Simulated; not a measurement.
TiCo: geometry relaxation (part 3 of 3)

The same run, continued: TiCo (R-3m, 2 atoms in the cell); DFT r2SCAN, scalar-relativistic, plane waves, PAW, spin-polarised; cutoff 500 eV, 18×18×18 k-mesh, Gaussian smearing of 0.1 eV, collinear spins. The structure was built on a prototype by a generator; it need not be a known phase.

Geometry of the input (Å; fractional positions):
```
1.9297  1.9297  3.8595
1.9297  3.8595  1.9297
3.8595  1.9297  1.9297
Co 0.0000  0.0000  0.0000
Ti 0.5000  0.5000  0.5000
```

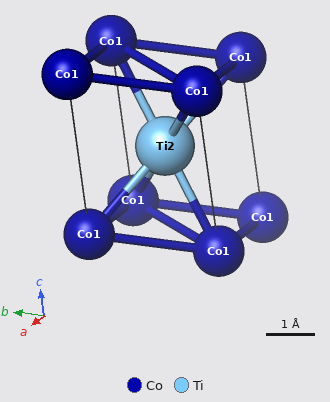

*The geometry at step 4 of the log (ball-and-stick view of the reduced cell, seen slightly off an axis; atoms are numbered from 1 in the order of the input).*

## The program's output, continued
```
relax step   7: F+E_penalty+E_count = -7635.87289432 eV  Δ(F+E_penalty+E_count) = -4.818e-5 eV  max|allowed force component| = 1.893e-28 eV/Å  Δτ_max = 0.0000 Å  P = +0.002 GPa  Ω = 27.189 Å³  stress off target by 6.90e-2 GPa  SCF on the basis re-selected at this cell (its energy is not comparable with the rows above)  (16 SCF iters)
SCF 8 converged in 11 iterations: F = -7635.872897 eV  dr2 = 6.21e-11
relax step   8: F+E_penalty+E_count = -7635.87289744 eV  Δ(F+E_penalty+E_count) = -3.121e-6 eV  max|allowed force component| = 5.890e-29 eV/Å  Δτ_max = 0.0000 Å  P = -0.004 GPa  Ω = 27.191 Å³  energy of the carried Pulay correction = -2.535e-6 eV  (11 SCF iters, dr2 threshold 1.19e-8 eV, accepted)
iter 1 solved again at ethr=5.61e-9 eV; its pass at ethr=3.10e-3 eV (dr2=1.63e-6 eV) is discarded
SCF iter   1: F=—  HF=-7635.872902 eV  |F-HF|=—  |Δ(HF+E_count)|=         —  Δρ=4.64e-6 (↑3.65e-6 ↓4.64e-6)  dr2=7.44e-9  dr2_τ=5.34e-10  dr2_m=3.87e-10  M=0.784 μB ∫|m|=1.702 μB  β_m=1.00  ethr=5.61e-9  ⟨swp⟩=4.0  Hψ=170311  notcnv=0
preconditioner: auto → none  [metal: Δε(μ)=0.001 eV  Ē_g=5.043 eV  σ=0.100 eV  W_gap=0.01  n_scr=2 (ndim 8)  ℏωp=25.7 eV  f_vac=0.000  D(μ)=1.29/eV (n_scr^D=14)]
SCF iter   2: F=—  HF=-7635.872902 eV  |F-HF|=—  |Δ(HF+E_count)|=   1.73e-7  Δρ=3.07e-6 (↑3.07e-6 ↓2.67e-6)  dr2=3.57e-9  dr2_τ=1.64e-10  dr2_m=2.88e-10  M=0.784 μB ∫|m|=1.702 μB  β_m=1.00  ethr=2.57e-11  ⟨swp⟩=3.1  Hψ=41799  notcnv=0  κ⁻¹=1.0e0(r=1)
SCF iter   3: F=—  HF=-7635.872902 eV  |F-HF|=—  |Δ(HF+E_count)|=  9.28e-11  Δρ=1.49e-6 (↑1.38e-6 ↓1.49e-6)  dr2=6.56e-10  dr2_τ=4.49e-11  dr2_m=9.42e-11  M=0.784 μB ∫|m|=1.702 μB  β_m=1.00  ethr=1.23e-11  ⟨swp⟩=2.0  Hψ=28491  notcnv=0  κ⁻¹=7.9e-3(r=2)
SCF iter   4: F=—  HF=-7635.872902 eV  |F-HF|=—  |Δ(HF+E_count)|=  2.09e-10  Δρ=7.23e-7 (↑6.99e-7 ↓7.23e-7)  dr2=1.28e-10  dr2_τ=1.51e-11  dr2_m=1.35e-11  M=0.784 μB ∫|m|=1.702 μB  β_m=1.00  ethr=2.26e-12  ⟨swp⟩=2.2  Hψ=30945  notcnv=0  κ⁻¹=1.3e-3(r=3)
SCF iter   5: F=—  HF=-7635.872902 eV  |F-HF|=—  |Δ(HF+E_count)|=  2.76e-10  Δρ=2.90e-7 (↑2.84e-7 ↓2.90e-7)  dr2=1.91e-11  dr2_τ=3.66e-12  dr2_m=4.62e-13  M=0.784 μB ∫|m|=1.702 μB  β_m=1.00  ethr=1.00e-12  ⟨swp⟩=1.9  Hψ=28046  notcnv=0  κ⁻¹=1.7e-4(r=4)
SCF iter   6: F=—  HF=-7635.872902 eV  |F-HF|=—  |Δ(HF+E_count)|=  1.96e-10  Δρ=1.67e-7 (↑9.21e-8 ↓1.67e-7)  dr2=6.73e-12  dr2_τ=3.94e-13  dr2_m=8.53e-13  M=0.784 μB ∫|m|=1.702 μB  β_m=1.00  ethr=1.00e-12  ⟨swp⟩=1.0  Hψ=23200  notcnv=0  κ⁻¹=2.7e-5(r=5)
SCF iter   7: F=—  HF=-7635.872902 eV  |F-HF|=—  |Δ(HF+E_count)|=  3.82e-11  Δρ=1.29e-7 (↑5.66e-8 ↓1.29e-7)  dr2=3.45e-12  dr2_τ=1.89e-13  dr2_m=6.96e-13  M=0.784 μB ∫|m|=1.702 μB  β_m=1.00  ethr=1.00e-12  ⟨swp⟩=1.0  Hψ=23200  notcnv=0  κ⁻¹=9.3e-6(r=6)
SCF iter   8: F=—  HF=-7635.872902 eV  |F-HF|=—  |Δ(HF+E_count)|=  3.82e-11  Δρ=3.60e-8 (↑2.15e-8 ↓3.60e-8)  dr2=4.36e-13  dr2_τ=1.31e-14  dr2_m=3.19e-14  M=0.784 μB ∫|m|=1.702 μB  β_m=1.00  ethr=1.00e-12  ⟨swp⟩=1.0  Hψ=23200  notcnv=0  κ⁻¹=1.1e-6(r=7)
SCF iter   9: F=-7635.872902 eV  HF=-7635.872902 eV  |F-HF|=7.28e-12  |Δ(HF+E_count)|=  1.09e-11  Δρ=1.18e-7 (↑6.10e-8 ↓1.18e-7)  dr2=1.05e-11  dr2_τ=4.57e-14  dr2_m=2.91e-13  M=0.784 μB ∫|m|=1.702 μB  ethr=1.00e-12  ⟨swp⟩=3.1  Hψ=79495  notcnv=0
SCF 9 converged in 9 iterations: F = -7635.872902 eV  dr2 = 1.05e-11
relax step   9: F+E_penalty+E_count = -7635.87290176 eV  Δ(F+E_penalty+E_count) = -4.315e-6 eV  max|allowed force component| = 9.887e-29 eV/Å  Δτ_max = 0.0000 Å  P = -0.004 GPa  Ω = 27.191 Å³  stress off target by 8.17e-3 GPa  SCF on the basis re-selected at this cell (its energy is not comparable with the rows above)  (9 SCF iters)
basis re-selected at this cell: Δ(F+E_penalty+E_count) = -4.315e-6 eV, ΔP = +0.000 GPa vs the last step (what re-selecting the basis moved, of the pressure what is left beyond the Pulay correction that the steps carried, after the strain that the cell walked since its last selection, with what the two solves' SCF thresholds leave and, on support functions, any second-order correction that the steps lacked; it is no measure of the basis error at this ecutwfc). This SCF's stress stands 8.17e-3 GPa from its target on what of the cell is left free (relax.cell.stress_tol is 5.00e-2 GPa) and its largest allowed force component is 9.89e-29 eV/Å (relax.f_tol is 1.00e-2 eV/Å): within both
SCF converged after 9 iterations
Stability not checked: this state was not tested for a lower state beside it, because the mixer in use, unlike msr1, does not test its closes by its own steps (another_mixer; see scf.mixing.algorithm and scf.lower_state_search)
Magnetization: 0.7842 μB (14.8921 up, 14.1079 down)
Absolute magnetization: 1.7024 μB (∫|ρ↑−ρ↓|, with the PAW one-centre terms)
Spin contamination: 0.1954 ħ² per cell (⟨S²⟩ above its minimum at these occupations)
Per-site moments (μB) at R_I (Å): [(1.2360428107962578, 1.0473018721970566), (-0.2524112531630908, 1.0473018721970566)]
Free energy (F): -7635.872902 eV
Harris-Foulkes:  -7635.872902 eV  (|F-HF|=7.28e-12)
Internal energy: -7635.866456 eV  (E = F + TS)
E sigma→0 (E₀):  -7635.869679 eV
Entropy (-TS):   -0.006446 eV (-3.223 meV/atom)
Fermi energy:    16.108618 eV
--- Per-component energies (eV) ---
  E_band       = -450.803216
  E_kinetic    = 730.120222
  E_local      = -3969.110923  (includes V_loc(G=0)·N_el)
  E_nonlocal   = 463.851568
  E_hartree    = 1677.280204
  E_xc         = -251.095363
  E_vxc        = -363.826731  (∫ρ·V_xc dr)
  E_paw        = -2581.935116  (= ΣΔE_a)
  E_vpaw       = -690.482996  (= ΣTr[D̂ρ^β])
  E_aug_tail   = 0.000126  (compensation charges beyond the density's cutoff)
  E_vtau       = 24.085012  (kinetic-family band-sum trace: ∫τ·v_τ [+ j·A + Jᵃ·Aᵃ] dr)
  E_ewald      = -3704.428510
  E_core_change = -0.548663  (= ΣΔE_core)
  E_smearing   = -0.006446  (= −TS)
  E_closure    = -0.000000  (closes the sum)
  Σ components = -7635.872902   (vs F -7635.872902, Δ=0.00e0)
--- Forces (eV/Å), atoms counted from 1 ---
  atom   1  Co    -0.00000000     0.00000000    -0.00000000
  atom   2  Ti     0.00000000     0.00000000     0.00000000
  max |Σ_I F_I| component: 2.06e-28 eV/Å
--- Stress (GPa, compression-positive) ---
       -0.003657       0.004514       0.004514
        0.004514      -0.003657       0.004514
        0.004514       0.004514      -0.003657
  P = ⅓ Tr σ = -0.0037 GPa (-0.037 kbar)
--- Band table (eV; the first three rows and the last of 1160) ---
  k-point 0 ↑: bands = ["-83.5034", "-45.3636", "-45.3636", "-45.1942", "-42.9609", "-18.2326", "-17.7866", "-17.7866", "8.2646", "11.7932", "13.2107", "13.2107", "13.6822", "13.6822", "16.1912", "17.7925", "17.7925", "18.5957", "19.3880", "19.3880"]
  k-point 1 ↑: bands = ["-83.5033", "-45.3654", "-45.3640", "-45.1940", "-42.9575", "-18.2300", "-17.8068", "-17.7911", "8.3608", "11.8420", "13.1856", "13.2420", "13.6564", "13.6915", "16.2141", "17.6863", "17.8458", "18.1739", "19.3467", "19.9193"]
  k-point 2 ↑: bands = ["-83.5028", "-45.3705", "-45.3652", "-45.1934", "-42.9476", "-18.2227", "-17.8647", "-17.8041", "8.6447", "11.9816", "13.1135", "13.3337", "13.5864", "13.7176", "16.2615", "17.3335", "17.7181", "18.0040", "19.2267", "20.7636"]
  k-point 579 ↓: bands = ["-81.5559", "-43.6522", "-43.3051", "-43.3051", "-43.1664", "-18.5585", "-18.1009", "-18.1009", "10.3003", "11.0741", "14.9859", "14.9859", "15.1528", "15.6711", "15.6711", "16.7577", "16.8554", "16.8554", "18.5340", "18.5340"]
--- Relaxed structure (7 steps of the walk, 7 accepted, 2 SCFs on fresh bases) ---
  F+E_penalty+E_count = -7635.87290176 eV   max|allowed force component| = 9.887e-29 eV/Å   (the final SCF, on the basis selected at the relaxed cell)
  cell:  # Å, volume = 27.1911 Å³
    - [1.5616396400749655, 1.5616396400749655, 3.576251254070378]
    - [1.5616396400749655, 3.5762512540703786, 1.5616396400749655]
    - [3.5762512540703786, 1.5616396400749655, 1.5616396400749655]
  atoms:
    - { symbol: Co, position: [-1.185164491613677e-34, 8.524867395817676e-35, -1.8713123551794894e-35] }
    - { symbol: Ti, position: [0.5, 0.4999999999999998, 0.4999999999999998] }
--- Löwdin populations: 2 sites ---
  site symbol       q [e]    m [muB]
     0     Co     16.7752     1.2182
     1     Ti     11.8504    -0.3621
  spilling = 0.012909 (of n_electrons = 29.000000)
```

## Trajectory as extended XYZ (Å, eV, eV/Å), 9 frames, from step=1 to step=9
```
2
Lattice="1.9297 1.9297 3.8594 1.9297 3.8594 1.9297 3.8594 1.9297 1.9297" Properties=species:S:1:pos:R:3:forces:R:3 step=1 energy=-7635.69619 pressure_GPa=-6.18
Co    0.0000    0.0000    0.0000    0.0000   0.0000   0.0000
Ti    3.8594    3.8594    3.8594    0.0000   0.0000   0.0000
2
Lattice="1.8043 1.8043 3.7364 1.8043 3.7364 1.8043 3.7364 1.8043 1.8043" Properties=species:S:1:pos:R:3:forces:R:3 step=2 energy=-7635.79461 pressure_GPa=-0.28
Co    0.0000    0.0000    0.0000    0.0000   0.0000   0.0000
Ti    3.6725    3.6725    3.6725    0.0000   0.0000   0.0000
2
Lattice="1.6678 1.6678 3.6344 1.6678 3.6344 1.6678 3.6344 1.6678 1.6678" Properties=species:S:1:pos:R:3:forces:R:3 step=3 energy=-7635.85292 pressure_GPa=1.15
Co    0.0000    0.0000    0.0000    0.0000   0.0000   0.0000
Ti    3.4849    3.4849    3.4849    0.0000   0.0000   0.0000
2
Lattice="1.5239 1.5239 3.5454 1.5239 3.5454 1.5239 3.5454 1.5239 1.5239" Properties=species:S:1:pos:R:3:forces:R:3 step=4 energy=-7635.86899 pressure_GPa=1.49
Co    0.0000    0.0000    0.0000    0.0000   0.0000   0.0000
Ti    3.2966    3.2966    3.2966    0.0000   0.0000   0.0000
2
Lattice="1.5780 1.5780 3.5908 1.5780 3.5908 1.5780 3.5908 1.5780 1.5780" Properties=species:S:1:pos:R:3:forces:R:3 step=5 energy=-7635.87210 pressure_GPa=-0.74
Co    0.0000    0.0000    0.0000    0.0000   0.0000   0.0000
Ti    3.3733    3.3733    3.3733    0.0000   0.0000   0.0000
2
Lattice="1.5634 1.5634 3.5773 1.5634 3.5773 1.5634 3.5773 1.5634 1.5634" Properties=species:S:1:pos:R:3:forces:R:3 step=6 energy=-7635.87285 pressure_GPa=0.03
Co    0.0000    0.0000    0.0000    0.0000   0.0000   0.0000
Ti    3.3521    3.3521    3.3521    0.0000   0.0000   0.0000
2
Lattice="1.5634 1.5634 3.5773 1.5634 3.5773 1.5634 3.5773 1.5634 1.5634" Properties=species:S:1:pos:R:3:forces:R:3 step=7 energy=-7635.87289 pressure_GPa=0.00
Co    0.0000    0.0000    0.0000    0.0000   0.0000   0.0000
Ti    3.3521    3.3521    3.3521    0.0000   0.0000   0.0000
2
Lattice="1.5616 1.5616 3.5763 1.5616 3.5763 1.5616 3.5763 1.5616 1.5616" Properties=species:S:1:pos:R:3:forces:R:3 step=8 energy=-7635.87290 pressure_GPa=-0.00
Co    0.0000    0.0000    0.0000    0.0000   0.0000   0.0000
Ti    3.3498    3.3498    3.3498    0.0000   0.0000   0.0000
2
Lattice="1.5616 1.5616 3.5763 1.5616 3.5763 1.5616 3.5763 1.5616 1.5616" Properties=species:S:1:pos:R:3:forces:R:3 step=9 energy=-7635.87290 pressure_GPa=-0.00
Co    0.0000    0.0000    0.0000    0.0000   0.0000   0.0000
Ti    3.3498    3.3498    3.3498    0.0000   0.0000   0.0000
```

## Key numbers

```tsv
quantity	value
outcome	converged
space group (tolerance 0.01 Å)	R-3m (166)
electrons treated	29
free energy	−7635.8729 eV
Fermi energy	16.109 eV
gap on the k-point mesh	none (metallic)
net moment of the cell	0.78 μB
integrated absolute moment	1.70 μB
pressure	0.00 GPa
final volume	27.19 Å³
largest force (length of the vector) at the end	under 0.001 eV/Å
final cell	a = 4.203 Å, b = 4.203 Å, c = 4.203 Å, α = 39.62°, β = 39.62°, γ = 39.62°
hardware	1 thread of Intel Xeon @ 2.50GHz (Skylake/Cascade Lake), 189 GiB of memory available, shared host
wall time	40 min
peak memory	1 GiB
```

## Remarks

The electronic state found may not be the lowest one.
